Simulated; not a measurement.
**Run report: YbMnSb2, geometry relaxation (part 1 of 2)**

- system: YbMnSb2 (P4/nmm, 8 atoms in the cell)
- method: DFT PBE+U, scalar-relativistic, plane waves, PAW, Ueff = 6 eV on Yb f, spin-polarised

Figures and captions count atoms from 1; the log counts them from 0 in places.

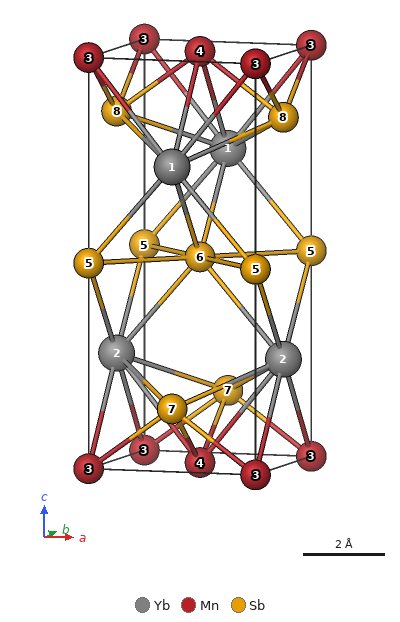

The starting structure (ball-and-stick view of the cell of the calculation, seen slightly off an axis; atoms are numbered from 1 in the order of the input).

## Summary

- outcome: converged
- space group (tolerance 0.01 Å): P4/nmm (129)
- electrons treated: 138
- free energy: −61328.2681 eV
- Fermi energy: 12.020 eV
- gap on the k-point mesh: none (metallic)
- net moment of the cell: 7.07 μB
- integrated absolute moment: 7.69 μB
- pressure: −0.09 GPa
- final volume: 198.46 Å³
- largest force (length of the vector) at the end: 0.007 eV/Å
- final cell: a = 4.386 Å, b = 4.386 Å, c = 10.317 Å, α = 90.00°, β = 90.00°, γ = 90.00°
- hardware: 8 threads of Arm Neoverse V2, 24 GiB of memory available, shared host
- wall time: 53 s (CPU time 6.8 min)
- peak memory: 2 GiB

## Remarks

DFT+U on an f shell has many self-consistent states, and spin–orbit coupling is left out here.

## The input
```yaml
crystal:
  lattice:
    - [4.3867910713, 0.0, 0.0]
    - [0.0, 4.3867910713, 0.0]
    - [0.0, 0.0, 10.3129984258]
  atoms:
    - { symbol: Yb, position: [0.5, 0.0, 0.741428058] }
    - { symbol: Yb, position: [0.0, 0.5, 0.258571942] }
    - { symbol: Mn, position: [0.0, 0.0, 0.0], spin: 3.77 }
    - { symbol: Mn, position: [0.5, 0.5, 0.0], spin: 3.77 }
    - { symbol: Sb, position: [0.0, 0.0, 0.5] }
    - { symbol: Sb, position: [0.5, 0.5, 0.5] }
    - { symbol: Sb, position: [0.5, 0.0, 0.1528474981] }
    - { symbol: Sb, position: [0.0, 0.5, 0.8471525019] }
basis:
  ecutwfc: 420
  ecutrho_ratio: 4
kpoints:
  mp_grid: { grid: [8, 8, 4] }
hamiltonian:
  xc: pbe
  hubbard:
    sites:
      - { species: Yb, l: f, u_eff: 6.0, starting_ns: start.occupation_matrices }
    ns_hold: { iters: 6 }
scf:
  occupations: { method: gaussian, width: 0.05 }
  lower_state_search: "off"
output:
  forces: true
  stress: true
  eigenvalues: true
  populations: true
magnetization:
  spin_polarized: true
relax:
  f_tol: 0.01
  max_steps: 40
  cell: { stress_tol: 0.1, fix: [volume] }
```

Launched with:
```bash
dft run input.yaml --threads 8 --pin off --max-ram 22528MiB --backend cpu --events-out ev --progress --plain --runs-dir out
```

## Output
```
Yb: projections on atomic orbitals take those of the free atom [Kr 4d10] 4f14 5s2 5p6 5d0 6s2, of charge +0.00 (hamiltonian.pseudopotentials.projection_atoms); the dataset's partial waves leave at most 1.5e-4 of an orbital's norm unspanned inside its sphere
Mn: projections on atomic orbitals take those of the free atom [Ne] 3s2 3p6 3d5 4s2, of charge +0.00 (hamiltonian.pseudopotentials.projection_atoms); the dataset's partial waves leave at most 9.0e-7 of an orbital's norm unspanned inside its sphere
Sb: projections on atomic orbitals take those of the free atom [Kr] 4d10 5s2 5p3, of charge +0.00 (hamiltonian.pseudopotentials.projection_atoms); the dataset's partial waves leave at most 3.6e-6 of an orbital's norm unspanned inside its sphere
hamiltonian.hubbard.sites[].starting_ns: atoms 0, 1 take their starting occupation matrices from start.occupation_matrices, whose run converged (SHA-256 )
Engine: dft, aarch64-unknown-linux-gnu
Pseudopotentials: kind: paw
Pseudopotential: Yb, paw, valence charge 24, recommended cutoff 420 eV (normal), Yb.paw
Pseudopotential: Mn, paw, valence charge 15, recommended cutoff 420 eV (normal), Mn.paw
Pseudopotential: Sb, paw, valence charge 15, recommended cutoff 420 eV (normal), Sb.paw
Functional definition: PBE
  parameter kappa = 0.804
  parameter beta = 0.06672455060314922
  exchange = pbe_x(kappa = kappa, mu = beta*pi^2/3)
  correlation = pbe_c(beta = beta)
Crystal: 8 atoms, lattice volume = 198.463 Å³
Basis set: ecut = 420 eV, 3915 PW (Γ), exchange–correlation on 60×60×144 points (8 copies of the dense FFT grid, shifted against one another)
Bands: 88, of which v1, the nominal top of the filled ones, is band 69 counted from 1 (68 counted from 0)
Symmetry: 16 space group operations
Space group: P4/nmm (ITA 129), of the structure as read, at distance tolerance 5.8e-5 Å
Magnetic group: BNS 129.411 (UNI 1071), of the structure as read, at distance tolerance 5.8e-5 Å
k-points: 45 of 256
Non-local potential: Yb, projectors of the file, l = 0: 3, l = 1: 2, l = 2: 2, l = 3: 3
Non-local potential: Mn, projectors of the file, l = 0: 3, l = 1: 2, l = 2: 3, l = 3: 1
Non-local potential: Sb, projectors of the file, l = 0: 2, l = 1: 2, l = 2: 2, l = 3: 2
PAW form: soft (Blöchl's): semilocal exchange-correlation on the pseudo side does not see the compensation charge
PAW one-centre angular grid: Yb, 590 points (default); XC on 64 Gauss nodes
PAW one-centre angular grid: Mn, 590 points (default); XC on 64 Gauss nodes
PAW one-centre angular grid: Sb, 590 points (default); XC on 64 Gauss nodes
Initial density: superposition of atomic densities (chi_scale 0.1, normalization cell)
Starting moments: Σ|m| = 7.54 μB on 2 of 8 sites
Initial wavefunctions: pseudopotential atomic-orbital guess
Functional: x = pbe(κ = 0.804, μ = 0.2195149727645171), c = pbe(β = 0.06672455060314922)
SCF iter   1: F=—  HF=-61329.699568 eV  |F-HF|=—  |Δ(HF+E_count)|=         —  Δρ=6.61e-2 (↑2.26e-2 ↓6.61e-2)  dr2=3.97e1  dr2_m=1.19e0  M=5.649 μB ∫|m|=6.105 μB  β_m=0.30  ethr=3.10e-3  ⟨swp⟩=5.9  Hψ=32160  notcnv=0  defer=66
preconditioner: auto → Kerker (q_TF=auto, 2.568 Å⁻¹)  [metal: Δε(μ)=0.010 eV  Ē_g=16.992 eV  σ=0.050 eV  W_gap=0.11  n_scr=56 (ndim 8)  ℏωp=28.6 eV  f_vac=0.000  D(μ)=8.30/eV (n_scr^D=64)]
spin=Collinear: Kerker preconditioning applied to the charge; magnetization (m = ρ↑ − ρ↓) channel mixes plain (no charge-response kernel on spin).
SCF iter   2: F=—  HF=-61328.508571 eV  |F-HF|=—  |Δ(HF+E_count)|=    1.19e0  Δρ=2.79e-2 (↑2.79e-2 ↓1.49e-2)  dr2=2.48e0  dr2_m=2.05e-1  M=6.752 μB ∫|m|=7.139 μB  β_m=1.00  ethr=3.10e-3  ⟨swp⟩=3.8  Hψ=16674  notcnv=0  defer=1018
SCF iter   3: F=—  HF=-61328.502125 eV  |F-HF|=—  |Δ(HF+E_count)|=   6.45e-3  Δρ=8.41e-3 (↑7.87e-3 ↓8.41e-3)  dr2=2.14e0  dr2_m=1.58e-2  M=6.623 μB ∫|m|=7.269 μB  β_m=1.00  ethr=1.80e-3  ⟨swp⟩=2.9  Hψ=15219  notcnv=0  defer=996
SCF iter   4: F=—  HF=-61328.297864 eV  |F-HF|=—  |Δ(HF+E_count)|=   2.04e-1  Δρ=8.67e-3 (↑8.67e-3 ↓3.10e-3)  dr2=7.53e-1  dr2_m=2.46e-2  M=6.733 μB ∫|m|=7.388 μB  β_m=1.00  ethr=1.55e-3  ⟨swp⟩=2.9  Hψ=10190  notcnv=0  defer=996
SCF iter   5: F=—  HF=-61328.243994 eV  |F-HF|=—  |Δ(HF+E_count)|=   5.39e-2  Δρ=4.84e-3 (↑4.17e-3 ↓4.84e-3)  dr2=6.28e-2  dr2_m=2.17e-2  M=6.987 μB ∫|m|=7.577 μB  β_m=1.00  ethr=5.46e-4  ⟨swp⟩=2.6  Hψ=10832  notcnv=0  defer=998
SCF iter   6: F=—  HF=-61328.242980 eV  |F-HF|=—  |Δ(HF+E_count)|=   1.01e-3  Δρ=2.87e-3 (↑1.89e-3 ↓2.87e-3)  dr2=5.87e-2  dr2_m=9.10e-4  M=7.062 μB ∫|m|=7.649 μB  β_m=1.00  ethr=4.55e-5  ⟨swp⟩=2.1  Hψ=13089  notcnv=0  defer=990
SCF iter   7: F=—  HF=-61328.257250 eV  |F-HF|=—  |Δ(HF+E_count)|=   1.43e-2  Δρ=2.57e-3 (↑2.06e-3 ↓2.57e-3)  dr2=8.59e-2  dr2_m=2.78e-4  M=6.999 μB ∫|m|=7.611 μB  β_m=0.30  ethr=4.25e-5  ⟨swp⟩=2.0  Hψ=13697  notcnv=0  defer=990
Mixer restart at iter 7: flushing history
spin-set hold released at iteration 7 (site moments contracting): the magnetisation degrees of freedom join the quasi-Newton model from the next iteration; the mixer history was flushed
SCF iter   8: F=—  HF=-61328.260153 eV  |F-HF|=—  |Δ(HF+E_count)|=         —  Δρ=5.90e-4 (↑5.90e-4 ↓5.87e-4)  dr2=5.78e-3  dr2_m=2.05e-5  M=7.039 μB ∫|m|=7.642 μB  β_m=0.30  ethr=4.25e-5  ⟨swp⟩=2.1  Hψ=12265  notcnv=0  defer=972
SCF iter   9: F=—  HF=-61328.263308 eV  |F-HF|=—  |Δ(HF+E_count)|=   3.16e-3  Δρ=6.77e-4 (↑6.77e-4 ↓4.63e-4)  dr2=8.67e-3  dr2_m=9.06e-5  M=7.041 μB ∫|m|=7.646 μB  β_m=0.47  ethr=4.19e-6  ⟨swp⟩=2.0  Hψ=12325  notcnv=0  defer=972
SCF iter  10: F=—  HF=-61328.266325 eV  |F-HF|=—  |Δ(HF+E_count)|=   3.02e-3  Δρ=5.59e-4 (↑4.83e-4 ↓5.59e-4)  dr2=2.08e-3  dr2_m=2.22e-4  M=7.057 μB ∫|m|=7.661 μB  β_m=0.67  ethr=4.19e-6  ⟨swp⟩=2.0  Hψ=12794  notcnv=0  defer=972
SCF iter  11: F=—  HF=-61328.268109 eV  |F-HF|=—  |Δ(HF+E_count)|=   1.78e-3  Δρ=4.23e-4 (↑2.45e-4 ↓4.23e-4)  dr2=4.96e-4  dr2_m=1.48e-4  M=7.074 μB ∫|m|=7.680 μB  β_m=0.83  ethr=1.51e-6  ⟨swp⟩=2.0  Hψ=13092  notcnv=0  defer=972
SCF iter  12: F=—  HF=-61328.268331 eV  |F-HF|=—  |Δ(HF+E_count)|=   2.21e-4  Δρ=4.87e-4 (↑4.87e-4 ↓3.18e-4)  dr2=1.67e-3  dr2_m=1.82e-5  M=7.075 μB ∫|m|=7.683 μB  β_m=0.60  ethr=3.60e-7  ⟨swp⟩=2.1  Hψ=13198  notcnv=0  defer=972  recentre
SCF iter  13: F=—  HF=-61328.268035 eV  |F-HF|=—  |Δ(HF+E_count)|=   2.96e-4  Δρ=8.37e-5 (↑6.46e-5 ↓8.37e-5)  dr2=6.82e-5  dr2_m=2.01e-6  M=7.080 μB ∫|m|=7.687 μB  β_m=0.80  ethr=3.60e-7  ⟨swp⟩=2.0  Hψ=12972  notcnv=0  defer=972
SCF iter  14: F=—  HF=-61328.268065 eV  |F-HF|=—  |Δ(HF+E_count)|=   3.05e-5  Δρ=7.22e-5 (↑7.22e-5 ↓5.45e-5)  dr2=7.36e-5  dr2_m=2.25e-7  M=7.080 μB ∫|m|=7.687 μB  β_m=0.90  ethr=4.94e-8  ⟨swp⟩=2.0  Hψ=13167  notcnv=0  defer=972
SCF iter  15: F=—  HF=-61328.268061 eV  |F-HF|=—  |Δ(HF+E_count)|=   4.61e-6  Δρ=1.28e-5 (↑1.12e-5 ↓1.28e-5)  dr2=5.08e-6  dr2_m=7.10e-9  M=7.081 μB ∫|m|=7.688 μB  β_m=0.92  ethr=4.94e-8  ⟨swp⟩=1.5  Hψ=7078  notcnv=0  defer=972
SCF iter  16: F=—  HF=-61328.268061 eV  |F-HF|=—  |Δ(HF+E_count)|=   1.96e-7  Δρ=1.53e-5 (↑5.60e-6 ↓1.53e-5)  dr2=2.21e-6  dr2_m=6.18e-8  M=7.081 μB ∫|m|=7.688 μB  β_m=0.96  ethr=3.68e-9  ⟨swp⟩=2.0  Hψ=12957  notcnv=0  defer=972
SCF iter  17: F=—  HF=-61328.268061 eV  |F-HF|=—  |Δ(HF+E_count)|=   7.86e-8  Δρ=7.35e-6 (↑7.35e-6 ↓5.89e-6)  dr2=5.45e-7  dr2_m=1.99e-9  M=7.081 μB ∫|m|=7.688 μB  β_m=0.81  ethr=1.60e-9  ⟨swp⟩=2.2  Hψ=10258  notcnv=0  defer=972
SCF iter  18: F=-61328.268061 eV  HF=-61328.268061 eV  |F-HF|=2.38e-8  |Δ(HF+E_count)|=   3.85e-8  Δρ=1.05e-6 (↑7.91e-7 ↓1.05e-6)  dr2=6.47e-9  dr2_m=2.87e-10  M=7.081 μB ∫|m|=7.688 μB  ethr=7.25e-11  ⟨swp⟩=12.1  Hψ=47464  notcnv=0
SCF 1 converged in 18 iterations: F = -61328.268061 eV  dr2 = 6.47e-9
  greatest PAW one-centre occupation: 1.002 electrons in one spin orbital (limit 2), on the Mn atom at site 3 (counted from 0), in its partial waves of l = 1
relax step   1: F+E_penalty+E_count = -61328.26806082 eV  Δ(F+E_penalty+E_count) = +0.000e0 eV  max|allowed force component| = 1.853e-2 eV/Å  Δτ_max = 0.0000 Å  P = -0.126 GPa  Ω = 198.463 Å³  fix = [volume]  reactions: volume -0.126 GPa  (18 SCF iters, dr2 threshold 1.00e-7 eV, accepted)
Basis set: ecut = 420 eV, 3899 PW (Γ), exchange–correlation on 60×60×144 points (8 copies of the dense FFT grid, shifted against one another)
Initial density: handed on by an earlier stage of this run
Starting moments: Σ|m| = 7.54 μB on 2 of 8 sites; this step starts from the density that it was given
Initial wavefunctions: those handed on with the density
iter 1 solved again at ethr=9.97e-8 eV; its pass at ethr=3.10e-3 eV (dr2=1.38e-4 eV) is discarded
SCF iter   1: F=—  HF=-61328.268126 eV  |F-HF|=—  |Δ(HF+E_count)|=         —  Δρ=2.03e-4 (↑1.20e-4 ↓2.03e-4)  dr2=1.35e-4  dr2_m=3.73e-5  M=7.074 μB ∫|m|=7.679 μB  β_m=0.30  ethr=9.97e-8  ⟨swp⟩=2.1  Hψ=30464  notcnv=0
preconditioner: auto → Kerker (q_TF=auto, 2.568 Å⁻¹)  [metal: Δε(μ)=0.006 eV  Ē_g=9.379 eV  σ=0.050 eV  W_gap=0.06  n_scr=56 (ndim 8)  ℏωp=23.3 eV  f_vac=0.001  D(μ)=3.82/eV (n_scr^D=18)]
spin=Collinear: Kerker preconditioning applied to the charge; magnetization (m = ρ↑ − ρ↓) channel mixes plain (no charge-response kernel on spin).
SCF iter   2: F=—  HF=-61328.268121 eV  |F-HF|=—  |Δ(HF+E_count)|=   4.44e-6  Δρ=1.34e-4 (↑1.34e-4 ↓1.19e-4)  dr2=4.58e-5  dr2_m=2.34e-5  M=7.074 μB ∫|m|=7.679 μB  β_m=0.58  ethr=9.75e-8  ⟨swp⟩=1.0  Hψ=7921  notcnv=0
SCF iter   3: F=—  HF=-61328.268128 eV  |F-HF|=—  |Δ(HF+E_count)|=   6.72e-6  Δρ=1.25e-4 (↑5.70e-5 ↓1.25e-4)  dr2=1.21e-4  dr2_m=2.64e-6  M=7.072 μB ∫|m|=7.677 μB  β_m=0.49  ethr=3.32e-8  ⟨swp⟩=2.0  Hψ=14112  notcnv=0
SCF iter   4: F=—  HF=-61328.268116 eV  |F-HF|=—  |Δ(HF+E_count)|=   1.14e-5  Δρ=1.43e-5 (↑1.38e-5 ↓1.43e-5)  dr2=3.23e-6  dr2_m=2.77e-8  M=7.072 μB ∫|m|=7.676 μB  β_m=0.62  ethr=3.32e-8  ⟨swp⟩=2.0  Hψ=10262  notcnv=0
SCF iter   5: F=—  HF=-61328.268118 eV  |F-HF|=—  |Δ(HF+E_count)|=   1.56e-6  Δρ=1.43e-5 (↑1.32e-5 ↓1.43e-5)  dr2=1.30e-6  dr2_m=6.07e-8  M=7.072 μB ∫|m|=7.676 μB  β_m=0.51  ethr=2.34e-9  ⟨swp⟩=2.0  Hψ=14052  notcnv=0
SCF iter   6: F=—  HF=-61328.268117 eV  |F-HF|=—  |Δ(HF+E_count)|=   4.60e-7  Δρ=9.68e-6 (↑9.68e-6 ↓4.38e-6)  dr2=8.49e-7  dr2_m=3.50e-8  M=7.072 μB ∫|m|=7.676 μB  β_m=0.50  ethr=9.41e-10  ⟨swp⟩=2.2  Hψ=13962  notcnv=0
SCF iter   7: F=—  HF=-61328.268117 eV  |F-HF|=—  |Δ(HF+E_count)|=   8.76e-8  Δρ=3.33e-6 (↑3.33e-6 ↓2.32e-6)  dr2=1.21e-7  dr2_m=5.99e-9  M=7.073 μB ∫|m|=7.677 μB  β_m=0.50  ethr=6.15e-10  ⟨swp⟩=2.0  Hψ=9197  notcnv=0
Mixer restart at iter 7: flushing history
SCF iter   8: F=—  HF=-61328.268117 eV  |F-HF|=—  |Δ(HF+E_count)|=         —  Δρ=1.65e-6 (↑1.65e-6 ↓1.10e-6)  dr2=1.68e-8  dr2_m=9.11e-10  M=7.073 μB ∫|m|=7.677 μB  β_m=0.50  ethr=8.74e-11  ⟨swp⟩=2.0  Hψ=10838  notcnv=0
SCF iter   9: F=-61328.268117 eV  HF=-61328.268117 eV  |F-HF|=3.27e-9  |Δ(HF+E_count)|=  2.55e-10  Δρ=8.74e-7 (↑5.95e-7 ↓8.74e-7)  dr2=5.31e-9  dr2_m=3.96e-10  M=7.073 μB ∫|m|=7.677 μB  ethr=1.22e-11  ⟨swp⟩=5.3  Hψ=28979  notcnv=0
SCF 2 converged in 9 iterations: F = -61328.268117 eV  dr2 = 5.31e-9
relax step   2: F+E_penalty+E_count = -61328.26811735 eV  Δ(F+E_penalty+E_count) = -5.653e-5 eV  max|allowed force component| = 6.750e-3 eV/Å  Δτ_max = 0.0046 Å  P = -0.087 GPa  Ω = 198.463 Å³  energy of the carried Pulay correction = +1.559e-16 eV  fix = [volume]  reactions: volume -0.087 GPa  (9 SCF iters, dr2 threshold 2.15e-8 eV, accepted)
Initial wavefunctions: pseudopotential atomic-orbital guess (no wavefunctions were taken with the density)
iter 1 solved again at ethr=6.13e-8 eV; its pass at ethr=3.10e-3 eV (dr2=8.46e-5 eV) is discarded
SCF iter   1: F=—  HF=-61328.268110 eV  |F-HF|=—  |Δ(HF+E_count)|=         —  Δρ=9.26e-7 (↑6.96e-7 ↓9.26e-7)  dr2=7.84e-9  dr2_m=3.48e-10  M=7.073 μB ∫|m|=7.677 μB  β_m=0.30  ethr=6.13e-8  ⟨swp⟩=4.4  Hψ=62782  notcnv=0
eigensolver tolerance schedule: the retry pair's looser diagonalisation over-reported the residual by 10795.63 of it (diagonalisation noise at 0.27 of the residual, at the tolerance the schedule requests for it); recorded, not acted on — ethr = c·dr2/N_el stays at c = 1.0e-1
preconditioner: auto → Kerker (q_TF=auto, 2.568 Å⁻¹)  [metal: Δε(μ)=0.003 eV  Ē_g=9.378 eV  σ=0.050 eV  W_gap=0.04  n_scr=56 (ndim 8)  ℏωp=23.3 eV  f_vac=0.001  D(μ)=3.84/eV (n_scr^D=18)]
spin=Collinear: Kerker preconditioning applied to the charge; magnetization (m = ρ↑ − ρ↓) channel mixes plain (no charge-response kernel on spin).
SCF iter   2: F=—  HF=-61328.268110 eV  |F-HF|=—  |Δ(HF+E_count)|=   5.57e-8  Δρ=6.95e-7 (↑6.95e-7 ↓6.38e-7)  dr2=4.46e-9  dr2_m=2.82e-10  M=7.073 μB ∫|m|=7.677 μB  β_m=0.39  ethr=5.68e-12  ⟨swp⟩=4.0  Hψ=22675  notcnv=0
SCF iter   3: F=—  HF=-61328.268110 eV  |F-HF|=—  |Δ(HF+E_count)|=  5.60e-10  Δρ=4.96e-7 (↑4.96e-7 ↓4.56e-7)  dr2=2.85e-9  dr2_m=1.76e-10  M=7.073 μB ∫|m|=7.677 μB  β_m=0.70  ethr=3.23e-12  ⟨swp⟩=1.4  Hψ=8045  notcnv=0
SCF iter   4: F=—  HF=-61328.268110 eV  |F-HF|=—  |Δ(HF+E_count)|=  9.24e-10  Δρ=6.32e-7 (↑4.49e-7 ↓6.32e-7)  dr2=2.92e-9  dr2_m=3.29e-11  M=7.073 μB ∫|m|=7.677 μB  β_m=0.51  ethr=2.06e-12  ⟨swp⟩=2.0  Hψ=10475  notcnv=0
SCF iter   5: F=—  HF=-61328.268110 eV  |F-HF|=—  |Δ(HF+E_count)|=  7.64e-10  Δρ=2.29e-7 (↑2.29e-7 ↓1.86e-7)  dr2=3.38e-10  dr2_m=9.20e-12  M=7.073 μB ∫|m|=7.677 μB  β_m=0.67  ethr=2.06e-12  ⟨swp⟩=2.0  Hψ=10080  notcnv=0
SCF iter   6: F=—  HF=-61328.268110 eV  |F-HF|=—  |Δ(HF+E_count)|=  5.82e-11  Δρ=1.67e-7 (↑1.53e-7 ↓1.67e-7)  dr2=2.30e-10  dr2_m=7.56e-13  M=7.073 μB ∫|m|=7.677 μB  β_m=0.73  ethr=1.00e-12  ⟨swp⟩=1.1  Hψ=7930  notcnv=0
SCF iter   7: F=-61328.268110 eV  HF=-61328.268110 eV  |F-HF|=1.46e-11  |Δ(HF+E_count)|=  5.82e-11  Δρ=2.89e-8 (↑2.89e-8 ↓2.40e-8)  dr2=7.60e-12  dr2_m=2.77e-13  M=7.073 μB ∫|m|=7.677 μB  ethr=1.00e-12  ⟨swp⟩=3.5  Hψ=28741  notcnv=0
SCF 3 converged in 7 iterations: F = -61328.268110 eV  dr2 = 7.60e-12
relax step   3: F+E_penalty+E_count = -61328.26811031 eV  Δ(F+E_penalty+E_count) = +7.047e-6 eV  max|allowed force component| = 6.771e-3 eV/Å  Δτ_max = 0.0000 Å  P = -0.087 GPa  Ω = 198.463 Å³  fix = [volume]  reactions: volume -0.087 GPa  stress off target by 6.30e-3 GPa on what of the cell is left free  SCF on the basis re-selected at this cell (its energy is not comparable with the rows above)  (7 SCF iters)
```
